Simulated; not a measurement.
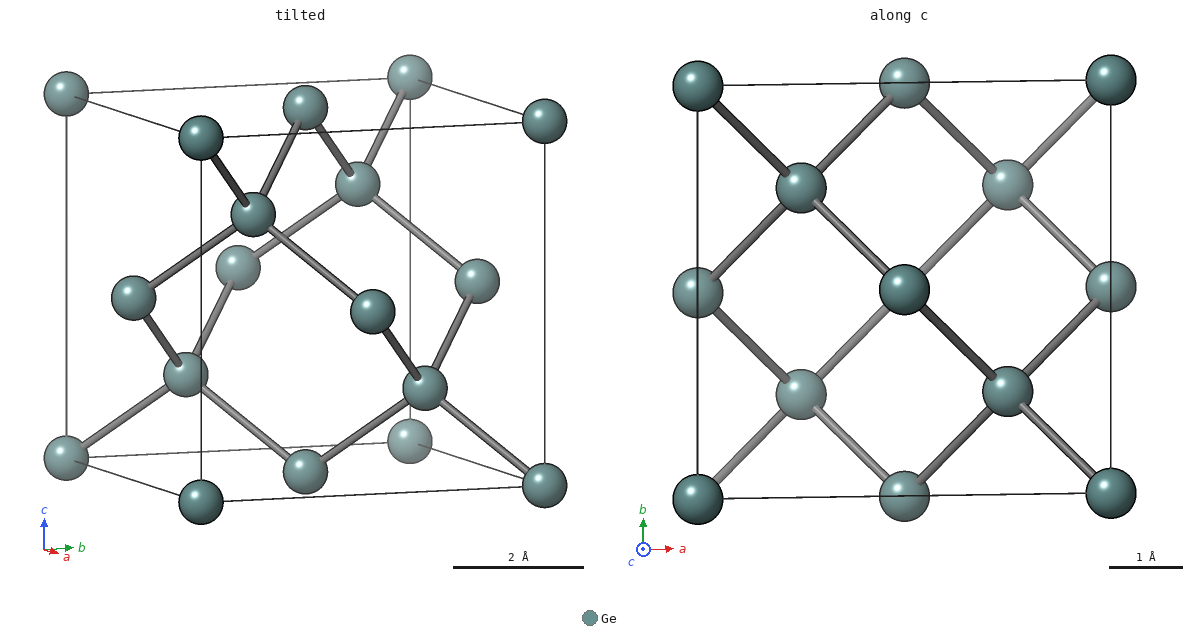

A ball-and-stick rendering, viewed slightly off an axis and along the c axis. One drawn cell (a repeat of the simulation cell) is framed, with atoms on its boundary repeated.

Ge, a = 5.674 Å, b = 5.674 Å, c = 5.674 Å, α = 90.00°, β = 90.00°, γ = 89.16°. Strictly the space group is Imma (No. 74, within 0.01 Å). It is a distorted form of a face-centred cubic structure, space group Fd-3m (No. 227) within 0.25 Å: diamond. Starting structure: a structure type filled with this element by a generator (whether the element takes this form wasn't checked). The cell was then strained or its atoms displaced on purpose. The program was used for an electronic-structure calculation on it.

This one geometry was computed with an electronic-structure code (DFT, plane waves, PAW) at three levels of theory: PBE, r2SCAN and HSE06. It was relaxed with r2SCAN and then strained.

Q: Which level gives the highest pressure at this volume, and what does that say about its equilibrium volume?

A: Highest: PBE (3.0 GPa), which points to the largest equilibrium volume. Lowest, with the smallest volume: r2SCAN (0.0 GPa) and HSE06 (0.4 GPa). Levels within 0.5 GPa of each other can't be told apart.

Q: How does the band gap change with the level of theory?

A: PBE: a gap of 0.06 eV, direct; r2SCAN: a gap of 0.29 eV, direct; HSE06: a gap of 0.63 eV, indirect.

Q: Collect the results in a table.

A:
| level | cutoff (eV) | k-mesh of the run's cell | gap (eV) | pressure (GPa) |
| --- | --- | --- | --- | --- |
| PBE | 420 | 8×8×8 | 0.06 | 3.0 |
| r2SCAN | 500 | 8×8×8 | 0.29 | 0.0 |
| HSE06 | 420 | 6×6×6 | 0.63 | 0.4 |

Gaps are taken on the k-mesh, the band path or extra points of each run.

Wall-clock times with 2 atoms in the input: PBE single point, 3 s; r2SCAN single point, 6 s; HSE06 single point, 88 s. They ran on 4 threads (processor not recorded). Launch command: `dft run input.yaml --threads 4 --pin off --max-ram 3686MiB --backend cpu --events-out ev --progress --plain --runs-dir out`. The times give a sense of scale, and aren't a controlled comparison. The program was a development build.
